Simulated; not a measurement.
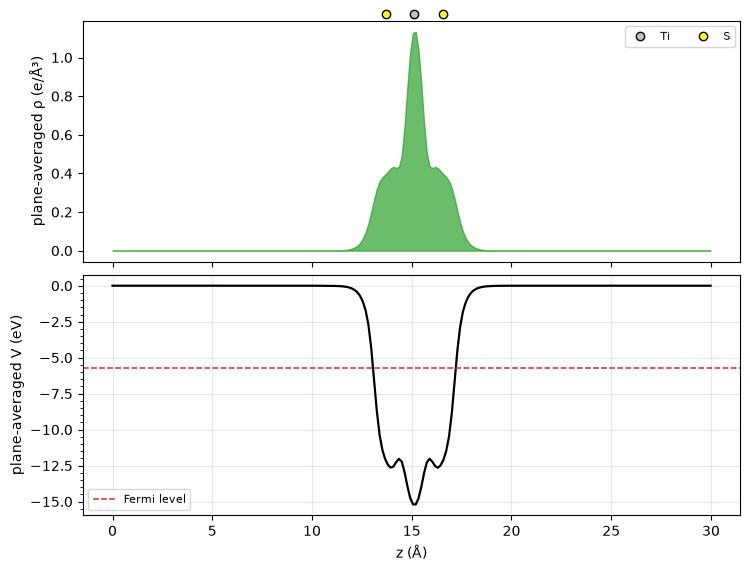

Figure. TiS2 (slab). Plane average of the electrostatic potential energy of an electron and of the valence electron density across the slab. Circles mark the heights of the atoms.

Started from the 1T monolayer prototype, which need not be the ambient phase; changed on purpose from its base cell (hydrostatic strain -1.0%); computed without spin polarisation.

Computed with an electronic-structure code, DFT, PBE, plane waves, PAW.

```
CELL_PARAMETERS angstrom
3.39124 0.00000 0.00000
-1.69562 2.93690 0.00000
0.00000 0.00000 30.11318
ATOMIC_POSITIONS crystal
Ti 0.00000 0.00000 0.29887
S 0.33333 0.66667 0.34584
S 0.66667 0.33333 0.25190
```

### How far above the Fermi level of the calculation is the vacuum level?

5.7 eV.

### What are the slab's thickness and the vacuum gap?

The outermost nuclei are 2.8 Å apart, in 3 atomic planes; the rest of the cell's height, 27.3 Å, is vacuum.

Timing: the PBE single point behind this (3 atoms in its input) took 3.4 s of wall time on 2 threads of AMD EPYC 7R13 (Zen 3), with a peak memory of 0.66 GiB. The host was shared, so the time is rough. The program was a development build.
